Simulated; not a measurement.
# Geometry relaxation of AlGa3N4 (part 2 of 2)

Continued. System: AlGa3N4 (16 atoms in the cell). Method: DFT PBEsol, scalar-relativistic, plane waves, PAW, no spin polarisation; cutoff 420 eV, 6×6×6 k-mesh, Gaussian smearing of 0.02 eV. The structure was built on a prototype by a generator; it need not be a known phase.

Geometry of the input (Å; fractional positions):
```
0.0000  0.0000  -5.1391
3.1647  5.4815  0.0000
3.1638  -5.4809  0.0000
Al 0.0020  0.1675  0.3349
Ga 0.0011  0.1681  0.8326
Ga 0.0011  0.6663  0.3326
Ga 0.0011  0.6646  0.8326
Al 0.5020  0.3325  0.6651
Ga 0.5011  0.3319  0.1674
Ga 0.5011  0.8337  0.6674
Ga 0.5011  0.8354  0.1674
N  0.6315  0.1702  0.3405
N  0.6205  0.1706  0.8304
N  0.6223  0.6664  0.3329
N  0.6205  0.6598  0.8304
N  0.1315  0.3298  0.6595
N  0.1205  0.3294  0.1696
N  0.1223  0.8336  0.6671
N  0.1205  0.8402  0.1696
```

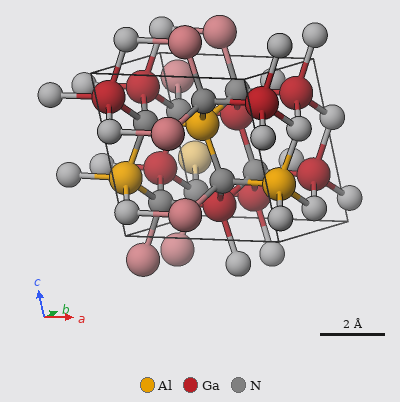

The geometry at step 3 of the log (ball-and-stick view of the cell of the calculation, seen slightly off an axis; neighbours outside the cell are drawn fainter).

What the program printed, continued
```
--- Forces (eV/Å), atoms counted from 1 ---
  atom   1  Al    -0.00052346     0.00030222     0.00257334
  atom   2  Ga     0.00063049    -0.00038730     0.00298788
  atom   3  Ga    -0.00038201     0.00022055     0.00470916
  atom   4  Ga     0.00065066    -0.00035237     0.00298788
  atom   5  Al     0.00052346    -0.00030222     0.00257334
  atom   6  Ga    -0.00063049     0.00038730     0.00298788
  atom   7  Ga     0.00038201    -0.00022055     0.00470916
  atom   8  Ga    -0.00065066     0.00035237     0.00298788
  atom   9  N     -0.00019344     0.00011168    -0.00389643
  atom  10  N      0.00019761     0.00023141    -0.00251949
  atom  11  N     -0.00006102     0.00003523    -0.00431420
  atom  12  N     -0.00010160    -0.00028684    -0.00251949
  atom  13  N      0.00019344    -0.00011168    -0.00389643
  atom  14  N     -0.00019761    -0.00023141    -0.00251949
  atom  15  N      0.00006102    -0.00003523    -0.00431420
  atom  16  N      0.00010160     0.00028684    -0.00251949
  max |Σ_I F_I| component: 1.73e-5 eV/Å
--- Stress (GPa, compression-positive) ---
        0.011427      -0.000236       0.000000
       -0.000236       0.011154       0.000000
        0.000000       0.000000      -0.011653
  P = ⅓ Tr σ = 0.0036 GPa (0.036 kbar)
--- Band table (eV; the first three rows and the last of 52) ---
  k-point 0: bands = ["-6.7945", "-5.8937", "-5.8789", "-5.7753", "-5.6774", "-5.5349", "-5.3962", "-5.2418", "-4.3008", "-4.2795", "-4.2708", "-4.2649", "-4.2055", "-4.1972", "-4.1958", "-4.1913", "-4.1840", "-4.1352", "-4.1131", "-4.1016", "-4.0774", "-4.0769", "-4.0715", "-4.0574", "-4.0569", "-4.0501", "-4.0074", "-3.9988", "-3.9556", "-3.9490", "-3.9375", "-3.2553", "-3.0888", "-3.0200", "-2.8141", "-2.4910", "-2.4076", "-2.3637", "2.0673", "2.5786", "2.7245", "2.9251", "3.7508", "3.9813", "4.1689", "4.8979", "5.0091", "5.1016", "6.4025", "6.4050", "6.4174", "6.7972", "6.8313", "6.8868", "7.9401", "7.9935", "8.0290", "8.1318", "8.1733", "8.9392", "8.9684", "8.9938", "11.3901", "13.6177", "13.9185", "14.0360", "14.2013", "14.6140", "14.6928", "14.7161", "14.9755", "15.4492", "15.7885", "17.7584", "18.1643", "18.3098", "18.7854", "19.0491"]
  k-point 1: bands = ["-6.7215", "-5.9209", "-5.8619", "-5.7874", "-5.6801", "-5.5360", "-5.4051", "-5.2510", "-4.2887", "-4.2786", "-4.2754", "-4.2497", "-4.2047", "-4.1971", "-4.1918", "-4.1849", "-4.1802", "-4.1337", "-4.1230", "-4.1013", "-4.0767", "-4.0766", "-4.0744", "-4.0669", "-4.0567", "-4.0548", "-4.0084", "-4.0026", "-3.9626", "-3.9591", "-3.9449", "-3.4241", "-3.1347", "-3.0480", "-2.8988", "-2.4540", "-2.4261", "-2.1704", "2.1712", "2.7034", "2.8694", "3.1362", "3.8520", "4.1151", "4.3154", "4.7530", "4.8585", "5.1055", "6.0812", "6.1439", "6.4931", "6.8900", "6.9506", "7.1786", "7.5396", "7.7627", "7.8037", "7.9012", "8.1794", "8.4372", "8.8816", "8.9211", "11.9074", "14.0371", "14.1002", "14.4278", "14.5722", "14.6622", "14.8580", "14.8673", "15.0502", "15.4689", "16.0378", "17.7071", "17.9906", "18.0961", "18.5258", "18.7515"]
  k-point 2: bands = ["-6.5218", "-6.0236", "-5.8516", "-5.7959", "-5.6854", "-5.5382", "-5.4242", "-5.2684", "-4.2805", "-4.2649", "-4.2546", "-4.2205", "-4.2026", "-4.1966", "-4.1823", "-4.1822", "-4.1542", "-4.1407", "-4.1322", "-4.1047", "-4.0921", "-4.0878", "-4.0745", "-4.0743", "-4.0615", "-4.0547", "-4.0126", "-4.0100", "-3.9825", "-3.9758", "-3.9591", "-3.7666", "-3.2032", "-3.1684", "-2.8371", "-2.4363", "-2.3203", "-2.0821", "2.4717", "3.0646", "3.1898", "3.5778", "3.9784", "4.1677", "4.3825", "4.8435", "5.0064", "5.2598", "5.4482", "5.6142", "6.4327", "6.7416", "7.0740", "7.0790", "7.2086", "7.2712", "7.4401", "7.5502", "7.8203", "8.3054", "8.6923", "8.7719", "12.8188", "14.0940", "14.6734", "14.6964", "14.7951", "14.9751", "15.5322", "15.5907", "15.7656", "15.8495", "16.6776", "17.2948", "17.5199", "17.6481", "17.9489", "18.5354"]
  k-point 51: bands = ["-5.9741", "-5.9741", "-5.7634", "-5.7634", "-5.6201", "-5.6201", "-5.3729", "-5.3729", "-4.2442", "-4.2442", "-4.2290", "-4.2290", "-4.2097", "-4.2097", "-4.1926", "-4.1926", "-4.1653", "-4.1653", "-4.1324", "-4.1324", "-4.0981", "-4.0981", "-4.0770", "-4.0770", "-4.0446", "-4.0446", "-4.0099", "-4.0099", "-3.9959", "-3.9959", "-3.7068", "-3.7068", "-3.4268", "-3.4268", "-3.1307", "-3.1307", "-2.5489", "-2.5489", "2.9884", "2.9884", "3.5777", "3.5777", "4.1184", "4.1184", "4.9571", "4.9571", "5.2117", "5.2117", "6.4198", "6.4198", "6.9481", "6.9481", "7.1460", "7.1460", "7.3369", "7.3369", "7.4329", "7.4329", "7.6654", "7.6654", "7.8108", "7.8108", "14.4418", "14.4418", "14.6055", "14.6055", "14.8281", "14.8281", "15.3050", "15.3050", "16.5287", "16.5287", "16.7641", "16.7641", "16.9819", "16.9819", "17.5032", "17.5032"]
--- Relaxed structure (3 steps of the walk, 3 accepted, 1 SCFs on fresh bases) ---
  F+E_penalty+E_count = -26548.94706621 eV   max|allowed force component| = 4.708e-3 eV/Å   (the final SCF, on the basis selected at the relaxed cell)
  cell:  # Å, volume = 178.2866 Å³
    - [2.1982836784689608e-35, 0.0, -5.141535194866302]
    - [3.164440371510423, 5.4809715008715765, -1.3537292124951802e-35]
    - [3.1627084108603203, -5.4799715530306035, -1.3533249800516043e-35]
  atoms:
    - { symbol: Al, position: [0.0016258848809599959, 0.16741827498646372, 0.33483654997292744] }
    - { symbol: Ga, position: [0.001022241473975765, 0.1679938394669252, 0.8326779207631338] }
    - { symbol: Ga, position: [0.0012731172401998741, 0.6662943786154825, 0.33258875723096504] }
    - { symbol: Ga, position: [0.001022241473975765, 0.6646840812962088, 0.8326779207631338] }
    - { symbol: Al, position: [0.50162588488096, 0.3325817250135364, 0.6651634500270727] }
    - { symbol: Ga, position: [0.5010222414739758, 0.3320061605330749, 0.16732207923686618] }
    - { symbol: Ga, position: [0.5012731172402, 0.8337056213845175, 0.6674112427690347] }
    - { symbol: Ga, position: [0.5010222414739758, 0.8353159187037913, 0.16732207923686626] }
    - { symbol: N, position: [0.6312645482573406, 0.17023941313474522, 0.34047882626949044] }
    - { symbol: N, position: [0.620575509912853, 0.1705984507528291, 0.830345435561209] }
    - { symbol: N, position: [0.6226409467478421, 0.6664392187605708, 0.3328784375211415] }
    - { symbol: N, position: [0.620575509912853, 0.6597469848083798, 0.8303454355612088] }
    - { symbol: N, position: [0.13126454825734055, 0.32976058686525467, 0.6595211737305094] }
    - { symbol: N, position: [0.12057550991285303, 0.32940154924717097, 0.16965456443879112] }
    - { symbol: N, position: [0.12264094674784211, 0.8335607812394294, 0.6671215624788587] }
    - { symbol: N, position: [0.12057550991285303, 0.8402530151916202, 0.16965456443879118] }
```

Trajectory as extended XYZ (Å, eV, eV/Å), 4 frames, from step=1 to step=4
```
16
Lattice="0.0000 0.0000 -5.1391 3.1647 5.4814 0.0000 3.1638 -5.4809 0.0000" Properties=species:S:1:pos:R:3:forces:R:3 step=1 energy=-26548.94687 pressure_GPa=0.03
Al    1.5895   -0.9177   -0.0101   -0.0109   0.0063   0.0118
Ga    3.1662   -3.6423   -0.0057   -0.0016  -0.0140   0.0070
Ga    3.1608    1.8294   -0.0059    0.0016  -0.0009   0.0063
Ga    4.7374   -0.9209   -0.0057    0.0113   0.0084   0.0070
Al    3.1566   -1.8225   -2.5796    0.0109  -0.0063   0.0118
Ga    1.5799    0.9021   -2.5752    0.0016   0.0140   0.0070
Ga    4.7500    0.9119   -2.5754   -0.0016   0.0009   0.0063
Ga    3.1734    3.6621   -2.5752   -0.0113  -0.0084   0.0070
N     1.6159   -0.9329   -3.2451    0.0055  -0.0032   0.0021
N     3.1669   -3.6164   -3.1887    0.0016   0.0080  -0.0069
N     3.1623    1.8285   -3.1979   -0.0007   0.0004  -0.0204
N     4.7154   -0.9344   -3.1887   -0.0061  -0.0054  -0.0069
N     3.1303   -1.8073   -0.6756   -0.0055   0.0032   0.0021
N     1.5792    0.8762   -0.6191   -0.0016  -0.0080  -0.0069
N     4.7485    0.9127   -0.6284    0.0007  -0.0004  -0.0204
N     3.1955    3.6757   -0.6191    0.0061   0.0054  -0.0069
16
Lattice="0.0000 0.0000 -5.1414 3.1644 5.4809 0.0000 3.1627 -5.4799 0.0000" Properties=species:S:1:pos:R:3:forces:R:3 step=2 energy=-26548.94694 pressure_GPa=0.01
Al    1.5887   -0.9172   -0.0083   -0.0012   0.0007   0.0028
Ga    3.1650   -3.6422   -0.0053    0.0017  -0.0012   0.0048
Ga    3.1603    1.8293   -0.0068   -0.0013   0.0008   0.0074
Ga    4.7367   -0.9199   -0.0053    0.0019  -0.0009   0.0048
Al    3.1561   -1.8222   -2.5790    0.0012  -0.0007   0.0028
Ga    1.5799    0.9027   -2.5760   -0.0017   0.0012   0.0048
Ga    4.7490    0.9121   -2.5775    0.0013  -0.0008   0.0074
Ga    3.1726    3.6614   -2.5760   -0.0019   0.0009   0.0048
N     1.6156   -0.9327   -3.2454    0.0002  -0.0001  -0.0063
N     3.1660   -3.6152   -3.1906   -0.0002   0.0008  -0.0035
N     3.1617    1.8286   -3.2013    0.0004  -0.0002  -0.0064
N     4.7139   -0.9342   -3.1906   -0.0008  -0.0002  -0.0035
N     3.1293   -1.8067   -0.6747   -0.0002   0.0001  -0.0063
N     1.5789    0.8758   -0.6199    0.0002  -0.0008  -0.0035
N     4.7476    0.9129   -0.6305   -0.0004   0.0002  -0.0064
N     3.1954    3.6757   -0.6199    0.0008   0.0002  -0.0035
16
Lattice="0.0000 0.0000 -5.1415 3.1644 5.4810 0.0000 3.1627 -5.4800 0.0000" Properties=species:S:1:pos:R:3:forces:R:3 step=3 energy=-26548.94693 pressure_GPa=0.00
Al    1.5888   -0.9173   -0.0084   -0.0005   0.0003   0.0026
Ga    3.1651   -3.6423   -0.0053    0.0006  -0.0004   0.0030
Ga    3.1603    1.8294   -0.0065   -0.0004   0.0002   0.0047
Ga    4.7369   -0.9199   -0.0053    0.0006  -0.0003   0.0030
Al    3.1562   -1.8222   -2.5791    0.0005  -0.0003   0.0026
Ga    1.5798    0.9028   -2.5760   -0.0006   0.0004   0.0030
Ga    4.7490    0.9121   -2.5773    0.0004  -0.0002   0.0047
Ga    3.1725    3.6614   -2.5760   -0.0006   0.0003   0.0030
N     1.6155   -0.9327   -3.2457   -0.0002   0.0001  -0.0039
N     3.1660   -3.6152   -3.1907    0.0002   0.0002  -0.0025
N     3.1617    1.8286   -3.2013   -0.0001   0.0000  -0.0043
N     4.7139   -0.9342   -3.1907   -0.0001  -0.0003  -0.0025
N     3.1294   -1.8067   -0.6749    0.0002  -0.0001  -0.0039
N     1.5789    0.8757   -0.6199   -0.0002  -0.0002  -0.0025
N     4.7477    0.9129   -0.6306    0.0001   0.0000  -0.0043
N     3.1955    3.6757   -0.6199    0.0001   0.0003  -0.0025
16
Lattice="0.0000 0.0000 -5.1415 3.1644 5.4810 0.0000 3.1627 -5.4800 0.0000" Properties=species:S:1:pos:R:3:forces:R:3 step=4 energy=-26548.94707 pressure_GPa=0.00
Al    1.5888   -0.9173   -0.0084   -0.0005   0.0003   0.0026
Ga    3.1651   -3.6423   -0.0053    0.0006  -0.0004   0.0030
Ga    3.1603    1.8294   -0.0065   -0.0004   0.0002   0.0047
Ga    4.7369   -0.9199   -0.0053    0.0007  -0.0004   0.0030
Al    3.1562   -1.8222   -2.5791    0.0005  -0.0003   0.0026
Ga    1.5798    0.9028   -2.5760   -0.0006   0.0004   0.0030
Ga    4.7490    0.9121   -2.5773    0.0004  -0.0002   0.0047
Ga    3.1725    3.6614   -2.5760   -0.0007   0.0004   0.0030
N     1.6155   -0.9327   -3.2457   -0.0002   0.0001  -0.0039
N     3.1660   -3.6152   -3.1907    0.0002   0.0002  -0.0025
N     3.1617    1.8286   -3.2013   -0.0001   0.0000  -0.0043
N     4.7139   -0.9342   -3.1907   -0.0001  -0.0003  -0.0025
N     3.1294   -1.8067   -0.6749    0.0002  -0.0001  -0.0039
N     1.5789    0.8757   -0.6199   -0.0002  -0.0002  -0.0025
N     4.7477    0.9129   -0.6306    0.0001   0.0000  -0.0043
N     3.1955    3.6757   -0.6199    0.0001   0.0003  -0.0025
```

Summary

```json
{"quantity": "outcome", "value": "converged"}
{"quantity": "space group (tolerance 0.01 Å)", "value": "Cmc2₁ (36)"}
{"quantity": "electrons treated", "value": "124"}
{"quantity": "free energy", "value": "−26548.9471 eV"}
{"quantity": "Fermi energy", "value": "10.192 eV"}
{"quantity": "gap on the k-point mesh", "value": "2.40 eV"}
{"quantity": "pressure", "value": "0.00 GPa"}
{"quantity": "final volume", "value": "178.29 Å³"}
{"quantity": "largest force (length of the vector) at the end", "value": "0.005 eV/Å"}
{"quantity": "final cell", "value": "a = 5.142 Å, b = 6.329 Å, c = 6.327 Å, α = 120.01°, β = 90.00°, γ = 90.00°"}
{"quantity": "hardware", "value": "4 threads of Intel Xeon @ 2.90GHz (Ice Lake), 192 GiB of memory available, shared host"}
{"quantity": "wall time", "value": "53 s (CPU time 3.4 min)"}
{"quantity": "peak memory", "value": "0.98 GiB"}
```
